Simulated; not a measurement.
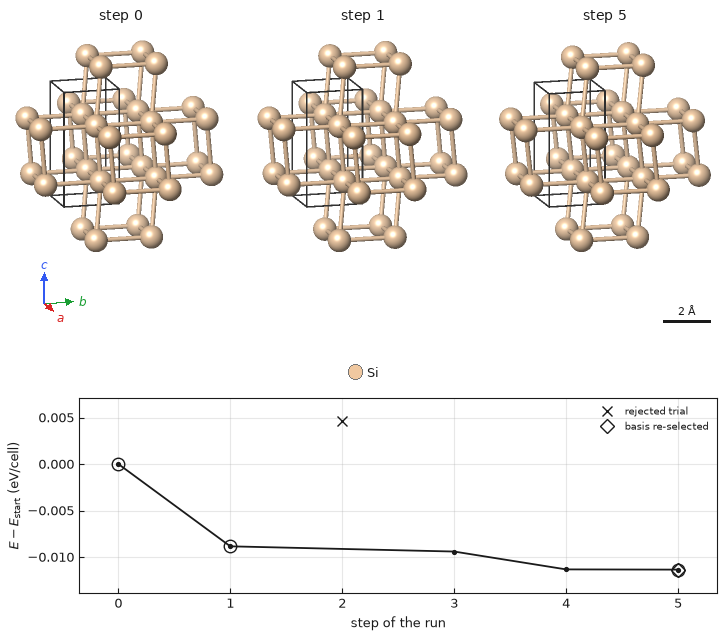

Frames of a relaxation of crystalline Si (a generated structure, set up in Cmcm) (coarse preliminary run), marked on the history of the run. Style: ball-and-stick. Shown: the cell of the calculation, repeated 2 × 2 × 1 with one cell outlined, slightly off an axis.

Computed with DFT PBE, scalar-relativistic, plane waves, PAW.

Input
```yaml
crystal:
  lattice:
    - [1.7169429775, -1.8329044118, 0.0]
    - [1.7169429775, 1.8329044118, 0.0]
    - [0.0, 0.0, 5.0629037854]
  atoms:
    - { symbol: Si, position: [0.4423135831, 0.5576864169, 0.25] }
    - { symbol: Si, position: [0.5576864169, 0.4423135831, 0.75] }
basis:
  ecutwfc: 420
kpoints:
  mp_grid: { grid: [6, 6, 4] }
hamiltonian:
  xc: pbe
scf:
  occupations: { method: gaussian, width: 0.1 }
  lower_state_search: "off"
output:
  forces: true
  stress: true
  eigenvalues: true
relax:
  adjacent_minimum: "off"
  f_tol: 0.04
  max_steps: 70
  cell: { stress_tol: 0.4 }
```

Command:
```bash
dft run input.yaml --threads 1 --pin off --max-ram 2560MiB --backend cpu --events-out ev --progress --plain --runs-dir out
```

Describe the path.

Answer. The largest moves relative to the cell, 0.051 Å, are those of Si1 and Si2. Si1 goes along [−1 1 0]. The volume changes by −0.4 %, with a = b 2.511 → 2.519 Å (+0.3 %), c 5.063 → 5.004 Å (−1.2 %), γ 93.7° → 91.4°. Some distances before and after: Si1–Si2 2.567 → 2.555 Å, Si1–Si1 2.511 → 2.519 Å. Among the angles between lasting bonds that change: Si2–Si1–Si2 161.0° → 156.6°, Si1–Si1–Si1 86.3° → 88.6°, Si1–Si1–Si1 93.7° → 91.4°. The space group stays Cmcm (No. 63). After 3 accepted moves (5 points after the start) the energy has fallen by 11.4 meV per cell of the calculation. The largest force component goes from 0.028 to 0.0056 eV/Å. Pressure: 0.09 GPa at the start and 0.00 GPa at the end. The line search rejected the trial step at point 2 of the run, counted from 0. The SCF was repeated once at an unchanged geometry on a basis and grid sized afresh for the cell, which shifted the energy by less than 0.05 meV per cell of the calculation at most. The run took 4.4 s on 1 thread of Arm Neoverse V2, with other jobs on the host, peak memory 0.27 GiB. Energy changes below include the shifts from bases selected anew. From step 0 to 1: Si atoms move most (0.02 Å), energy −8.9 meV per cell of the calculation. From step 1 to 5: Si atoms move most (0.03 Å), volume −0.5 %, energy −2.5 meV per cell of the calculation.

Limits of the set-up: the k-point mesh may be coarse for a cell with partly filled bands.
